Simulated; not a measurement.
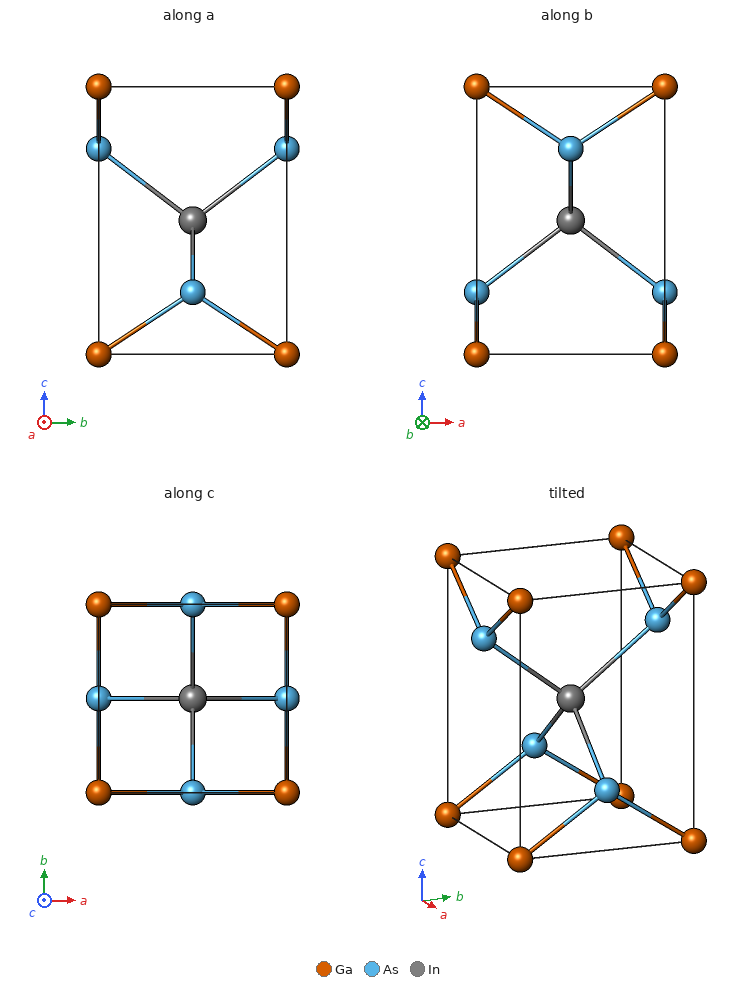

An orthographic ball-and-stick view of the structure, along the a axis, along the b axis, along the c axis and slightly off an axis. The wireframe shows the conventional unit cell.

Lattice parameters: a = 4.350 Å, b = 4.350 Å, c = 6.189 Å, α = 90.00°, β = 90.00°, γ = 90.00°.

Q: Transcribe the picture into a table of Wyckoff sites, with free fractional coordinates to two decimals.

A: Space group P-4m2 (No. 115).
```tsv
atom	site	x	y	z
Ga	1a	0.00	0.00	0.00
As	2g	0.00	0.50	0.23
In	1c	0.50	0.50	0.50
```

The cell started as a structure type filled with these elements by a generator (whether the compound takes this form wasn't checked). The cell was then strained or its atoms displaced on purpose. A calculation with the program used it as input.

At this level of theory the cell isn't at rest (stretched, at -4 GPa), so its distances can differ from those at equilibrium, the more so the softer the solid.

Run time: the PBE single point behind this (4 atoms in its input) took 4.1 s (wall time) on 4 threads (processor not recorded). The program was a development build.
